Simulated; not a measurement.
# LiMnO2: a trial structure relaxed, part 2 of 3

Where does LiMnO2 go from the start given, CaCN2 type (R-3m, No. 166)?

DFT PBE, scalar-relativistic, plane waves, PAW. Earlier steps stand in the parts before.

## 3. Rough relaxation on the coarse mesh

input.yaml reads:

```yaml
crystal:
  lattice:
    - [1.6295453137, 0.9408184255, 4.3193638087]
    - [-1.6295453137, 0.9408184255, 4.3193638087]
    - [0.0, -1.881636851, 4.3193638087]
  atoms:
    - { symbol: Li, position: [0.5, 0.5, 0.5] }
    - { symbol: Mn, position: [0.0, 0.0, 0.0], spin: 4.13 }
    - { symbol: O, position: [0.415, 0.415, 0.415] }
    - { symbol: O, position: [0.585, 0.585, 0.585] }
basis:
  ecutwfc: 420
kpoints:
  mp_grid: { grid: [6, 6, 6] }
hamiltonian:
  xc: pbe
scf:
  occupations: { method: gaussian, width: 0.1 }
  lower_state_search: "off"
output:
  forces: true
  stress: true
  eigenvalues: true
  populations: true
magnetization:
  spin_polarized: true
relax:
  adjacent_minimum: "off"
  f_tol: 0.04
  max_steps: 70
  cell: { stress_tol: 0.4 }
```

Launch:

```sh
dft run input.yaml --threads 1 --pin off --max-ram 2560MiB --backend cpu --events-out ev --progress --plain --runs-dir out
```

The program printed:

```text
Warning: RAYON_NUM_THREADS=1 ignored (pool sized by the plan → 1); use --threads N
basis.fft_grid_basis auto: the FFT boxes are laid along the combinations [[1, 0, -1], [0, 1, -1], [0, 0, 1]] of the cell's own vectors, 3.259, 3.259 and 4.711 Å long. The dense box has 24×24×32 points. Along the cell's own vectors, as sized, it would have 32×32×32, 1.78 times as many. Of the 12 symmetry operations that the crystal satisfies within crystal.symmetry.tolerance (time reversal apart; of a slab, those that keep its plane) the dense box along the cell's own vectors carries 12, and the one as laid loses 8 of those. basis.fft_grid_basis: typed keeps the cell's own vectors: state it where this run's energies or levels are differenced outside the engine with another run's, or held beside a run that keeps those vectors.
Engine: dft, aarch64-unknown-linux-gnu
Pseudopotentials: kind: paw
Pseudopotential: Li, paw, valence charge 3, recommended cutoff 420 eV (normal), Li.paw
Pseudopotential: Mn, paw, valence charge 15, recommended cutoff 420 eV (normal), Mn.paw
Pseudopotential: O, paw, valence charge 6, recommended cutoff 420 eV (normal), O.paw
Functional definition: PBE
  parameter kappa = 0.804
  parameter beta = 0.06672455060314922
  exchange = pbe_x(kappa = kappa, mu = beta*pi^2/3)
  correlation = pbe_c(beta = beta)
Crystal: 4 atoms, lattice volume = 39.732 Å³
Basis set: ecut = 420 eV, 783 PW (Γ), FFT grids on a1−a3, a2−a3, a3, exchange–correlation on 48×48×64 points (8 copies of the dense FFT grid, shifted against one another)
Bands: 22, of which v1, the nominal top of the filled ones, is band 15 counted from 1 (14 counted from 0)
Symmetry: 12 space group operations
Space group: R-3m (ITA 166), of the structure as read, at distance tolerance 3.4e-5 Å
Magnetic group: BNS 166.97 (UNI 1327), of the structure as read, at distance tolerance 3.4e-5 Å
k-points: 32 of 216
Non-local potential: Li, projectors of the file, l = 0: 3, l = 1: 2, l = 2: 1
Non-local potential: Mn, projectors of the file, l = 0: 3, l = 1: 2, l = 2: 3, l = 3: 1
Non-local potential: O, projectors of the file, l = 0: 2, l = 1: 2, l = 2: 1
PAW form: soft (Blöchl's): semilocal exchange-correlation on the pseudo side does not see the compensation charge
PAW one-centre angular grid: Li, 110 points (default); XC on 64 Gauss nodes
PAW one-centre angular grid: Mn, 590 points (default); XC on 64 Gauss nodes
PAW one-centre angular grid: O, 110 points (default); XC on 64 Gauss nodes
Initial density: superposition of atomic densities (chi_scale 0.1, normalization cell, long waves kept (reshape's long-wave potential 0.06 eV rms))
Starting moments: Σ|m| = 4.13 μB on 1 of 4 sites
Initial wavefunctions: pseudopotential atomic-orbital guess
Functional: x = pbe(κ = 0.804, μ = 0.2195149727645171), c = pbe(β = 0.06672455060314922)
SCF iter   1: F=—  HF=-5231.931153 eV  |F-HF|=—  |Δ(HF+E_count)|=         —  Δρ=1.36e-1 (↑1.36e-1 ↓1.22e-1)  dr2=2.27e1  dr2_m=1.35e-1  M=3.857 μB ∫|m|=3.919 μB  β_m=0.30  ethr=3.10e-3  ⟨swp⟩=6.0  Hψ=6595  notcnv=0
preconditioner: auto → Kerker (q_TF=auto, 2.603 Å⁻¹)  [metal: Δε(μ)=0.026 eV  Ē_g=12.485 eV  σ=0.100 eV  W_gap=0.14  n_scr=14 (ndim 8)  ℏωp=26.3 eV  f_vac=0.000  D(μ)=2.71/eV (n_scr^D=28)]
spin=Collinear: Kerker preconditioning applied to the charge; magnetization (m = ρ↑ − ρ↓) channel mixes plain (no charge-response kernel on spin).
SCF iter   2: F=—  HF=-5228.117535 eV  |F-HF|=—  |Δ(HF+E_count)|=    3.81e0  Δρ=6.07e-2 (↑4.93e-2 ↓6.07e-2)  dr2=3.54e0  dr2_m=1.80e-1  M=4.000 μB ∫|m|=4.266 μB  β_m=0.30  ethr=3.10e-3  ⟨swp⟩=3.1  Hψ=3549  notcnv=0  defer=92
Mixer restart at iter 2: flushing history
spin-set hold released at iteration 2 (the charge has settled, or the pull on large starting moments outlasts its swing): the magnetisation degrees of freedom join the quasi-Newton model from the next iteration; the mixer history was flushed
SCF iter   3: F=—  HF=-5227.551235 eV  |F-HF|=—  |Δ(HF+E_count)|=   5.66e-1  Δρ=4.19e-2 (↑4.19e-2 ↓2.67e-2)  dr2=1.17e0  dr2_m=1.78e-1  M=4.000 μB ∫|m|=4.400 μB  β_m=0.40  ethr=3.10e-3  ⟨swp⟩=2.9  Hψ=2824  notcnv=0  defer=118
SCF iter   4: F=—  HF=-5227.358415 eV  |F-HF|=—  |Δ(HF+E_count)|=   1.93e-1  Δρ=2.06e-2 (↑1.60e-2 ↓2.06e-2)  dr2=4.23e-1  dr2_m=3.15e-2  M=4.000 μB ∫|m|=4.379 μB  β_m=0.54  ethr=3.10e-3  ⟨swp⟩=2.9  Hψ=2383  notcnv=0  defer=117
SCF iter   5: F=—  HF=-5227.323384 eV  |F-HF|=—  |Δ(HF+E_count)|=   3.50e-2  Δρ=6.63e-3 (↑5.91e-3 ↓6.63e-3)  dr2=6.04e-2  dr2_m=9.63e-4  M=4.000 μB ∫|m|=4.433 μB  β_m=0.76  ethr=1.41e-3  ⟨swp⟩=2.3  Hψ=2407  notcnv=0  defer=119
SCF iter   6: F=—  HF=-5227.339459 eV  |F-HF|=—  |Δ(HF+E_count)|=   1.61e-2  Δρ=3.39e-3 (↑3.39e-3 ↓2.12e-3)  dr2=1.17e-2  dr2_m=3.07e-4  M=4.000 μB ∫|m|=4.449 μB  β_m=0.84  ethr=2.01e-4  ⟨swp⟩=2.7  Hψ=2328  notcnv=0  defer=119
SCF iter   7: F=—  HF=-5227.344013 eV  |F-HF|=—  |Δ(HF+E_count)|=   4.55e-3  Δρ=2.73e-3 (↑2.73e-3 ↓1.19e-3)  dr2=7.25e-3  dr2_m=2.84e-4  M=4.000 μB ∫|m|=4.474 μB  β_m=0.92  ethr=3.91e-5  ⟨swp⟩=2.2  Hψ=2201  notcnv=0  defer=119
SCF iter   8: F=—  HF=-5227.344639 eV  |F-HF|=—  |Δ(HF+E_count)|=   6.26e-4  Δρ=1.22e-3 (↑1.22e-3 ↓9.72e-4)  dr2=2.13e-3  dr2_m=1.53e-5  M=4.000 μB ∫|m|=4.474 μB  β_m=0.82  ethr=2.42e-5  ⟨swp⟩=1.2  Hψ=1309  notcnv=0  defer=119
SCF iter   9: F=—  HF=-5227.344526 eV  |F-HF|=—  |Δ(HF+E_count)|=   1.13e-4  Δρ=3.67e-4 (↑3.67e-4 ↓2.29e-4)  dr2=5.70e-5  dr2_m=2.43e-5  M=4.000 μB ∫|m|=4.469 μB  β_m=0.91  ethr=7.10e-6  ⟨swp⟩=1.7  Hψ=1545  notcnv=0  defer=119
SCF iter  10: F=—  HF=-5227.344547 eV  |F-HF|=—  |Δ(HF+E_count)|=   2.13e-5  Δρ=1.72e-4 (↑1.72e-4 ↓1.00e-4)  dr2=2.23e-5  dr2_m=7.49e-7  M=4.000 μB ∫|m|=4.465 μB  β_m=0.90  ethr=1.90e-7  ⟨swp⟩=2.1  Hψ=1932  notcnv=0  defer=119
SCF iter  11: F=—  HF=-5227.344545 eV  |F-HF|=—  |Δ(HF+E_count)|=   1.77e-6  Δρ=2.50e-5 (↑2.49e-5 ↓2.50e-5)  dr2=1.22e-6  dr2_m=5.43e-8  M=4.000 μB ∫|m|=4.466 μB  β_m=0.95  ethr=7.44e-8  ⟨swp⟩=1.2  Hψ=1487  notcnv=0  defer=119
SCF iter  12: F=—  HF=-5227.344546 eV  |F-HF|=—  |Δ(HF+E_count)|=   3.38e-7  Δρ=2.68e-5 (↑2.68e-5 ↓9.53e-6)  dr2=2.63e-7  dr2_m=6.52e-8  M=4.000 μB ∫|m|=4.466 μB  β_m=0.91  ethr=4.08e-9  ⟨swp⟩=2.1  Hψ=1812  notcnv=0  defer=119
iter 13 did not close the SCF: its close was put off until two iterations running show no level that it waits for move by more than its bar (scf_convergence_deferred on its scf_iter line)
SCF iter  13: F=-5227.344546 eV  HF=-5227.344546 eV  |F-HF|=9.91e-9  |Δ(HF+E_count)|=   2.61e-8  Δρ=3.29e-6 (↑3.29e-6 ↓2.22e-6)  dr2=1.11e-8  dr2_m=5.89e-10  M=4.000 μB ∫|m|=4.466 μB  β_m=0.92  ethr=3.33e-10  ⟨swp⟩=8.3  Hψ=6666  notcnv=0
iter 14 did not close the SCF: its close was put off until two iterations running show no level that it waits for move by more than its bar (scf_convergence_deferred on its scf_iter line)
SCF iter  14: F=-5227.344546 eV  HF=-5227.344546 eV  |F-HF|=2.65e-9  |Δ(HF+E_count)|=   1.27e-8  Δρ=3.26e-6 (↑3.26e-6 ↓1.10e-6)  dr2=5.92e-9  dr2_m=6.00e-10  M=4.000 μB ∫|m|=4.466 μB  β_m=0.96  ethr=3.69e-11  ⟨swp⟩=1.6  Hψ=3884  notcnv=0
SCF iter  15: F=-5227.344546 eV  HF=-5227.344546 eV  |F-HF|=4.78e-10  |Δ(HF+E_count)|=   1.40e-9  Δρ=9.59e-7 (↑9.59e-7 ↓5.55e-7)  dr2=7.55e-10  dr2_m=3.99e-11  M=4.000 μB ∫|m|=4.466 μB  ethr=1.97e-11  ⟨swp⟩=1.5  Hψ=3450  notcnv=0
SCF 1 converged in 15 iterations: F = -5227.344546 eV  dr2 = 7.55e-10
relax step   1: F+E_penalty+E_count = -5227.34454558 eV  Δ(F+E_penalty+E_count) = +0.000e0 eV  max|allowed force component| = 2.638e1 eV/Å  Δτ_max = 0.0000 Å  P = +72.469 GPa  Ω = 39.732 Å³  (15 SCF iters, dr2 threshold 1.00e-7 eV, accepted)
[... from here on, the SCF cycles and remarks between the steps are left out ...]
relax step   2: F+E_penalty+E_count = -5234.72912435 eV  Δ(F+E_penalty+E_count) = -7.385e0 eV  max|allowed force component| = 1.445e1 eV/Å  Δτ_max = 0.1208 Å  P = +37.574 GPa  Ω = 41.342 Å³  energy of the carried Pulay correction = -5.919e-3 eV  (11 SCF iters, dr2 threshold 4.00e-7 eV, accepted)
relax step   3: F+E_penalty+E_count = -5238.54699569 eV  Δ(F+E_penalty+E_count) = -3.818e0 eV  max|allowed force component| = 3.637e0 eV/Å  Δτ_max = 0.1394 Å  P = +18.854 GPa  Ω = 41.605 Å³  energy of the carried Pulay correction = -6.865e-3 eV  (8 SCF iters, dr2 threshold 4.00e-7 eV, accepted)
relax step   4: F+E_penalty+E_count = -5239.22953844 eV  Δ(F+E_penalty+E_count) = -6.825e-1 eV  max|allowed force component| = 1.438e0 eV/Å  Δτ_max = 0.0235 Å  P = +9.793 GPa  Ω = 42.961 Å³  energy of the carried Pulay correction = -1.164e-2 eV  (7 SCF iters, dr2 threshold 4.00e-7 eV, accepted)
relax step   5: F+E_penalty+E_count = -5239.50299666 eV  Δ(F+E_penalty+E_count) = -2.735e-1 eV  max|allowed force component| = 4.102e-1 eV/Å  Δτ_max = 0.0070 Å  P = +2.990 GPa  Ω = 44.061 Å³  energy of the carried Pulay correction = -1.540e-2 eV  (7 SCF iters, dr2 threshold 4.00e-7 eV, accepted)
relax step   6: F+E_penalty+E_count = -5239.54975763 eV  Δ(F+E_penalty+E_count) = -4.676e-2 eV  max|allowed force component| = 4.788e-2 eV/Å  Δτ_max = 0.0031 Å  P = +0.544 GPa  Ω = 44.180 Å³  energy of the carried Pulay correction = -1.581e-2 eV  (7 SCF iters, dr2 threshold 4.00e-7 eV, accepted)
relax step   7: F+E_penalty+E_count = -5239.54955839 eV  Δ(F+E_penalty+E_count) = +1.992e-4 eV  max|allowed force component| = 3.107e-2 eV/Å  Δτ_max = 0.0007 Å  P = -0.157 GPa  Ω = 44.348 Å³  energy of the carried Pulay correction = -1.637e-2 eV  (6 SCF iters, dr2 threshold 4.00e-7 eV, accepted)
relax step   8: F+E_penalty+E_count = -5239.79060621 eV  Δ(F+E_penalty+E_count) = -2.410e-1 eV  max|allowed force component| = 6.835e-2 eV/Å  Δτ_max = 0.0000 Å  P = +5.430 GPa  Ω = 44.348 Å³  stress off target by 1.38e1 GPa  SCF on the basis re-selected at this cell (its energy is not comparable with the rows above)  (8 SCF iters)
relax step   9: F+E_penalty+E_count = -5239.85777655 eV  Δ(F+E_penalty+E_count) = -6.717e-2 eV  max|allowed force component| = 3.434e-1 eV/Å  Δτ_max = 0.0217 Å  P = +1.660 GPa  Ω = 45.088 Å³  energy of the carried Pulay correction = -3.198e-3 eV  (7 SCF iters, dr2 threshold 4.00e-7 eV, accepted)
relax step  10: F+E_penalty+E_count = -5239.86953973 eV  Δ(F+E_penalty+E_count) = -1.176e-2 eV  max|allowed force component| = 6.353e-2 eV/Å  Δτ_max = 0.0135 Å  P = -0.140 GPa  Ω = 45.829 Å³  energy of the carried Pulay correction = -6.593e-3 eV  (7 SCF iters, dr2 threshold 4.00e-7 eV, accepted)
relax step  11: F+E_penalty+E_count = -5239.87051654 eV  Δ(F+E_penalty+E_count) = -9.768e-4 eV  max|allowed force component| = 9.798e-3 eV/Å  Δτ_max = 0.0019 Å  P = +0.028 GPa  Ω = 45.763 Å³  energy of the carried Pulay correction = -6.230e-3 eV  (5 SCF iters, dr2 threshold 4.00e-7 eV, accepted)
relax step  12: F+E_penalty+E_count = -5239.87986080 eV  Δ(F+E_penalty+E_count) = -9.344e-3 eV  max|allowed force component| = 1.118e-2 eV/Å  Δτ_max = 0.0000 Å  P = +0.161 GPa  Ω = 45.763 Å³  stress off target by 7.39e-1 GPa  SCF on the basis re-selected at this cell (its energy is not comparable with the rows above)  (6 SCF iters)
relax step  13: F+E_penalty+E_count = -5239.88006814 eV  Δ(F+E_penalty+E_count) = -2.073e-4 eV  max|allowed force component| = 1.524e-3 eV/Å  Δτ_max = 0.0006 Å  P = +0.005 GPa  Ω = 45.795 Å³  energy of the carried Pulay correction = -1.417e-4 eV  (5 SCF iters, dr2 threshold 4.00e-7 eV, accepted)
relax step  14: F+E_penalty+E_count = -5239.88021796 eV  Δ(F+E_penalty+E_count) = -1.498e-4 eV  max|allowed force component| = 1.478e-3 eV/Å  Δτ_max = 0.0000 Å  P = +0.007 GPa  Ω = 45.795 Å³  stress off target by 5.08e-2 GPa  SCF on the basis re-selected at this cell (its energy is not comparable with the rows above)  (5 SCF iters)
basis re-selected at this cell: Δ(F+E_penalty+E_count) = -1.498e-4 eV, ΔP = +0.002 GPa vs the last step (what re-selecting the basis moved, of the pressure what is left beyond the Pulay correction that the steps carried, after the strain that the cell walked since its last selection, with what the two solves' SCF thresholds leave and, on support functions, any second-order correction that the steps lacked; it is no measure of the basis error at this ecutwfc). This SCF's stress stands 5.08e-2 GPa from its target on what of the cell is left free (relax.cell.stress_tol is 4.00e-1 GPa) and its largest allowed force component is 1.48e-3 eV/Å (relax.f_tol is 4.00e-2 eV/Å): within both
SCF converged after 5 iterations
Magnetization: 4.0000 μB (17.0000 up, 13.0000 down)
Absolute magnetization: 4.0450 μB (∫|ρ↑−ρ↓|, with the PAW one-centre terms)
Spin contamination: 0.0531 ħ² per cell (⟨S²⟩ above its minimum at these occupations)
Per-site moments (μB) at R_I (Å): [(0.00895446072617402, 0.7345138779042808), (3.366367177590189, 0.8429979111473707), (0.04249198797799757, 0.7345138779042816), (0.042491987977997574, 0.7345138779042808)]
Free energy (F): -5239.880218 eV
Harris-Foulkes:  -5239.880218 eV  (|F-HF|=1.15e-10)
Internal energy: -5239.869351 eV  (E = F + TS)
E sigma→0 (E₀):  -5239.874784 eV
Entropy (-TS):   -0.010867 eV (-2.717 meV/atom)
Fermi energy:    8.077474 eV
--- Per-component energies (eV) ---
  E_band       = -445.443652
  E_kinetic    = 669.887438
  E_local      = -4091.100538  (includes V_loc(G=0)·N_el)
  E_nonlocal   = 309.124438
  E_hartree    = 1697.352811
  E_xc         = -270.532563
  E_vxc        = -345.644974  (∫ρ·V_xc dr)
  E_paw        = -1637.870793  (= ΣΔE_a)
  E_vpaw       = -382.420304  (= ΣTr[D̂ρ^β])
  E_aug_tail   = 0.004856  (compensation charges beyond the density's cutoff)
  E_ewald      = -1916.735000
  E_smearing   = -0.010867  (= −TS)
  E_closure    = 0.000000  (closes the sum)
  Σ components = -5239.880218   (vs F -5239.880218, Δ=0.00e0)
--- Forces (eV/Å), atoms counted from 1 ---
  atom   1  Li    -0.00000000     0.00000000    -0.00000000
  atom   2  Mn     0.00000000     0.00000000    -0.00000000
  atom   3  O      0.00000000    -0.00000000    -0.00147752
  atom   4  O     -0.00000000     0.00000000     0.00147752
  max |Σ_I F_I| component: 4.34e-19 eV/Å
--- Stress (GPa, compression-positive) ---
       -0.014967       0.000000       0.000000
        0.000000      -0.014967      -0.000000
        0.000000      -0.000000       0.050835
  P = ⅓ Tr σ = 0.0070 GPa (0.070 kbar)
--- Band table (eV; the first three rows and the last of 64) ---
  k-point 0 ↑: bands = ["-74.1730", "-42.9267", "-42.8325", "-42.8325", "-37.9588", "-11.6879", "-10.4531", "1.1876", "2.0396", "2.0396", "4.3284", "4.9602", "4.9602", "5.2230", "5.2230", "6.0978", "8.7840", "8.7840", "9.0852", "14.1539", "15.8089", "20.8810"]
  k-point 1 ↑: bands = ["-74.1715", "-42.9242", "-42.8490", "-42.8364", "-37.9560", "-11.4661", "-10.4614", "1.5158", "1.7656", "2.2189", "3.5929", "4.2575", "4.7565", "5.3461", "5.7768", "6.1550", "8.1175", "8.6398", "9.9375", "15.0482", "16.0384", "19.7658"]
  k-point 2 ↑: bands = ["-74.1684", "-42.9192", "-42.8817", "-42.8441", "-37.9502", "-10.9755", "-10.4929", "1.2757", "2.1031", "2.5008", "2.5655", "3.9031", "4.6311", "5.3208", "5.7503", "5.9107", "7.7589", "8.5363", "10.8695", "15.2335", "16.5030", "18.5748"]
  k-point 31 ↓: bands = ["-69.9862", "-38.8137", "-38.7453", "-38.7453", "-37.9303", "-11.5844", "-10.2766", "1.8868", "3.0742", "3.0742", "4.3566", "5.3100", "5.3100", "8.8348", "8.8348", "9.4929", "10.6167", "11.0252", "11.0252", "13.1659", "17.3588", "21.8350"]
--- Relaxed structure (11 steps of the walk, 11 accepted, 3 SCFs on fresh bases) ---
  F+E_penalty+E_count = -5239.88021796 eV   max|allowed force component| = 1.478e-3 eV/Å   (the final SCF, on the basis selected at the relaxed cell)
  cell:  # Å, volume = 45.7948 Å³
    - [1.5395874436517707, 0.8888812250333176, 5.577205557914013]
    - [-1.5395874436517707, 0.8888812250333176, 5.577205557914013]
    - [-3.812877794716442e-33, -1.7777624500666351, 5.577205557914013]
  atoms:
    - { symbol: Li, position: [0.5, 0.5, 0.5] }
    - { symbol: Mn, position: [-1.196479524393121e-18, -1.1964795243931206e-18, -1.196479524393122e-18] }
    - { symbol: O, position: [0.3935763507656228, 0.3935763507656228, 0.39357635076562286] }
    - { symbol: O, position: [0.6064236492343771, 0.6064236492343771, 0.6064236492343771] }
--- Löwdin populations: 4 sites ---
  site symbol       q [e]    m [muB]
     0     Li      2.2817     0.0427
     1     Mn     13.6281     3.7511
     2      O      6.9537     0.0849
     3      O      6.9537     0.0849
  spilling = 0.006093 (of n_electrons = 30.000000)
```

It took 49 s on 1 thread of Arm Neoverse V2, shared host; peak memory 0.35 GiB.

Step by step:

```
step  E - E(step 1) (eV/cell)  largest force component (eV/Å)  pressure (GPa)  volume (Å³)
   1                   0.0000                         26.3808           72.47        39.73
   2                  -7.3846                         14.4516           37.57        41.34
   3                 -11.2024                          3.6372           18.85        41.61
   4                 -11.8850                          1.4380            9.79        42.96
   5                 -12.1585                          0.4102            2.99        44.06
   6                 -12.2052                          0.0479            0.54        44.18
   7                 -12.2050                          0.0311           -0.16        44.35
   8                 -12.4461                          0.0683            5.43        44.35
   9                 -12.5132                          0.3434            1.66        45.09
  10                 -12.5250                          0.0635           -0.14        45.83
  11                 -12.5260                          0.0098            0.03        45.76
  12                 -12.5353                          0.0112            0.16        45.76
  13                 -12.5355                          0.0015            0.00        45.79
  14                 -12.5357                          0.0015            0.01        45.79
```

Step 1 is the start. Steps 8, 12, 14 each repeat the geometry before them on a plane-wave basis chosen anew, so the energy can jump there without any move.

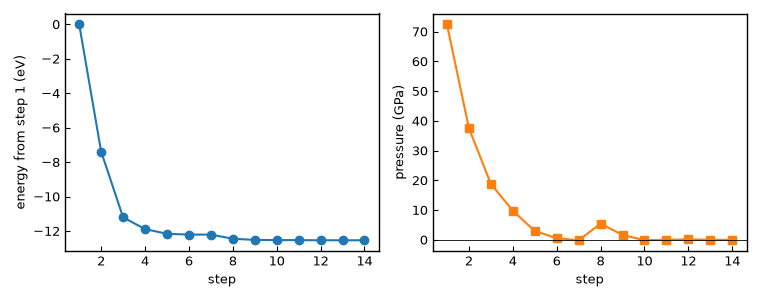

Energy and pressure along the relaxation.

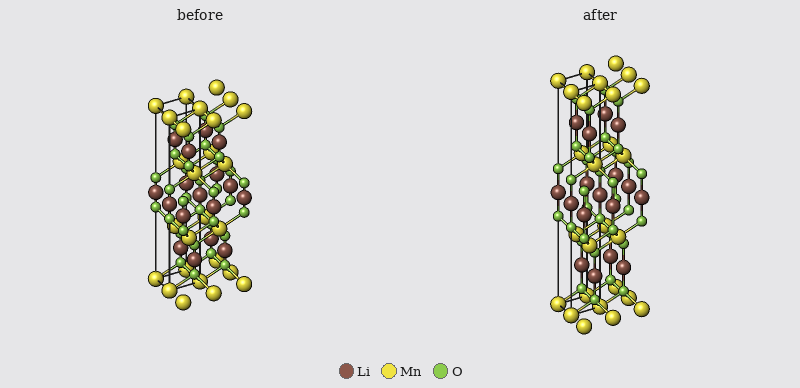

The structure before (left) and after (right) the relaxation, drawn at the same scale.

Lengths and angles in the start's conventional setting:

|  | before | after | change |
| --- | --- | --- | --- |
| a (Å) | 3.259 | 3.079 | -5.5 % |
| b (Å) | 3.259 | 3.079 | -5.5 % |
| c (Å) | 12.958 | 16.732 | +29.1 % |
| volume (Å³/atom) | 9.93 | 11.45 | +15.3 % |
| shortest distance (Å) | 1.101 | 1.781 | +61.7 % |
| space group (0.01 Å) | R-3m | R-3m | same |

The run keeps the 12 symmetry operations of the start, so it could not have lowered the symmetry.

Per atom:

| atom | moment in the atom's sphere (μB) | Löwdin electrons |
| --- | --- | --- |
| Li1 | 0.01 | 2.28 |
| Mn2 | 3.37 | 13.63 |
| O3 | 0.04 | 6.95 |
| O4 | 0.04 | 6.95 |

The Löwdin counts miss 0.18 of the 30 electrons, which the atomic orbitals do not span, so they are no charges.

(Part 2 of 3 ends here.)
